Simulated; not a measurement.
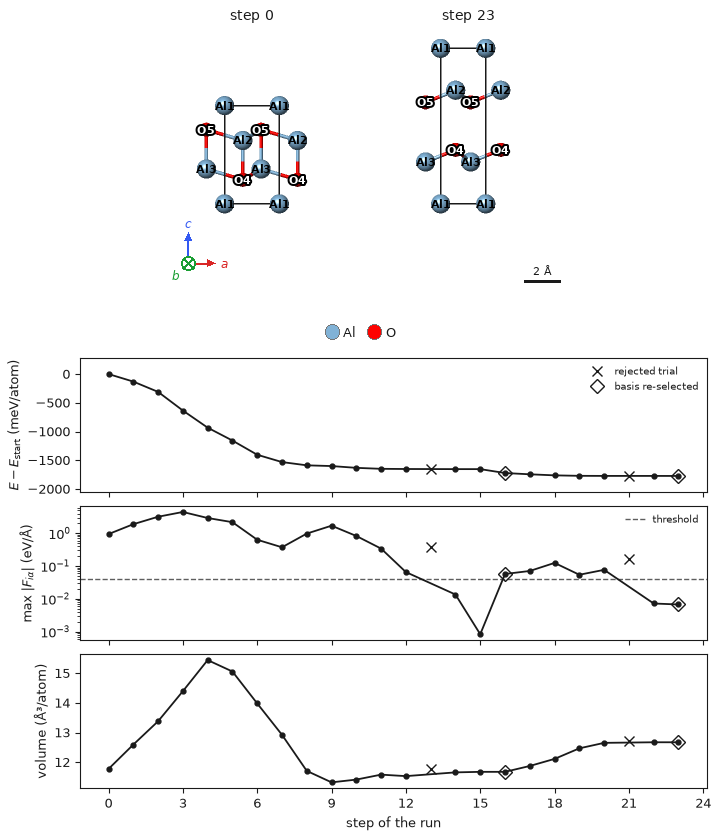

First and last geometry of a relaxation of solid Al3O2 (built on the A-type sesquioxide_164 type) (coarse preliminary run), with the history of the run. The picture is a ball-and-stick view of the cell of the calculation, seen along the b axis.

Case: anti-A-type sesquioxide type (P-3m1, No. 164).

Method: DFT r2SCAN, scalar-relativistic, plane waves, PAW. (plane-wave cutoff 500 eV; k-point mesh 6 × 6 × 4; occupations gaussian; smearing width 0.1 eV; no spin polarisation; cell and atoms relaxed; force threshold 0.04 eV/Å; at most 70 steps)

Question: What do the curves and the structures tell?

Answer: It converged. The largest moves relative to the cell, 0.89 Å, are those of O4 and O5. O5 goes along −c. Largest moves by element: O 0.89 Å, Al 0.74 Å. Cell: a = b 3.522 → 2.904 Å (−17.5 %), c 5.480 → 8.674 Å (+58.3 %). Volume +7.6 %. Among the contacts that change: Al2–O4 2.192 → 3.323 Å, Al2–O5 2.121 → 1.809 Å. Near contacts open: Al2–O4 (2.19 → 3.32 Å), Al3–O5 (2.19 → 3.32 Å). Among the angles between lasting bonds that change: O4–Al3–O4 112.3° → 106.8°, Al3–O4–Al3 112.3° → 106.8°. The space group stays P-3m1 (No. 164). Over 19 accepted moves (23 points after the start) the energy falls by 1773 meV per atom. The largest force component goes from 0.95 to 0.0068 eV/Å. Pressure: 15.10 GPa at the start and 0.14 GPa at the end. The line search rejected the trial steps at points 13, 21 of the run, counted from 0. At 2 points the geometry stayed and the basis and grid were re-selected for the new cell (energy shift of 68.0 meV per atom at most each time).

| step | E − E(0), meV/atom | largest force component, eV/Å | pressure, GPa | volume, Å³/atom | note |
| --- | --- | --- | --- | --- | --- |
| 0 | 0.00 | 0.9464 | 15.10 | 11.772 |  |
| 1 | -131.12 | 1.8961 | 5.12 | 12.593 |  |
| 2 | -310.30 | 3.1978 | -1.55 | 13.380 |  |
| 3 | -635.15 | 4.4718 | -9.71 | 14.394 |  |
| 4 | -932.89 | 2.9289 | -18.04 | 15.443 |  |
| 5 | -1157.44 | 2.1839 | -18.34 | 15.057 |  |
| 6 | -1404.52 | 0.6361 | -14.24 | 13.981 |  |
| 7 | -1531.95 | 0.3747 | -8.04 | 12.923 |  |
| 8 | -1588.52 | 0.9799 | 3.72 | 11.706 |  |
| 9 | -1601.26 | 1.7067 | 5.10 | 11.320 |  |
| 10 | -1632.40 | 0.8286 | 3.80 | 11.413 |  |
| 11 | -1649.39 | 0.3414 | 1.21 | 11.580 |  |
| 12 | -1652.52 | 0.0657 | 2.02 | 11.530 |  |
| 13 | -1651.81 | 0.3816 | -0.67 | 11.780 | rejected |
| 14 | -1654.54 | 0.0136 | 0.22 | 11.656 |  |
| 15 | -1654.59 | 0.0008 | 0.00 | 11.675 |  |
| 16 | -1722.63 | 0.0575 | 4.79 | 11.675 | same geometry, new basis |
| 17 | -1744.82 | 0.0710 | 3.18 | 11.872 |  |
| 18 | -1763.08 | 0.1251 | 2.00 | 12.111 |  |
| 19 | -1771.30 | 0.0545 | 0.36 | 12.467 |  |
| 20 | -1772.73 | 0.0769 | -0.19 | 12.652 |  |
| 21 | -1772.61 | 0.1686 | 0.55 | 12.707 | rejected |
| 22 | -1772.89 | 0.0072 | 0.08 | 12.672 |  |
| 23 | -1773.37 | 0.0068 | 0.14 | 12.672 | same geometry, new basis |

The r2SCAN cell relaxation behind this (5 atoms in its input) took 2 min (wall time) on one thread of Arm Neoverse V2, with a peak memory of 0.47 GiB. Launch command: `dft run input.yaml --threads 1 --pin off --max-ram 2560MiB --backend cpu --events-out ev --progress --plain --runs-dir out`. The host was shared, so the time is rough. The program was a development build.
